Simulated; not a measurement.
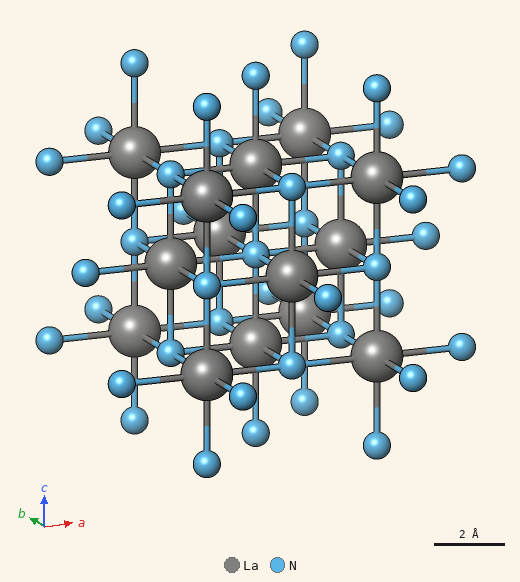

This is a crystal of LaN (built on the rocksalt type) at its r2SCAN-relaxed geometry. A ball-and-stick model of the conventional cell (4 times the calculation's cell), seen slightly off an axis. Lengths and directions refer to the drawn axes.

Theory: DFT, HSE06, plane waves, PAW. Set-up: plane-wave cutoff 420 eV; k-point mesh 6 × 6 × 6; occupations fermi dirac; smearing width 0.02 eV; no spin polarisation.

Now this is done to it. The cell is strained by +5.0 % along a and none across it (volume +5.0 %). The atoms were relaxed with r2SCAN under that strain, and this is a single point on that geometry.

Q: What does the calculation give for the changed structure?

A: The energy rises by 33.5 meV per atom. The pressure goes from −1.3 to −6.5 GPa. The principal stresses (compression positive) are −9.3 GPa along a and −5.1 GPa across it. All forces vanish by symmetry. Near-neighbour distances before and after: La–N 2.653 → 2.653 to 2.785 Å. The space group (tolerance 0.01 Å) goes from Fm-3m (No. 225) to I4/mmm (No. 139).

Drawn alike, the variant:

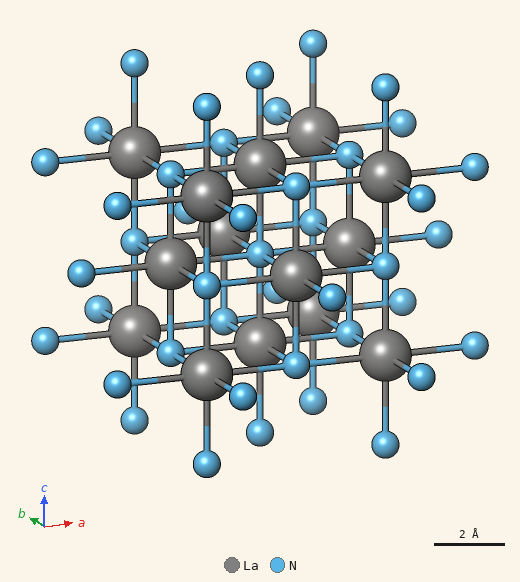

Timing: of two timed runs behind this (HSE06 single point; inputs of 2 atoms), the shorter took 56 s of wall time and the longer 66 s, on 2 threads (processor not recorded). The program was a development build.
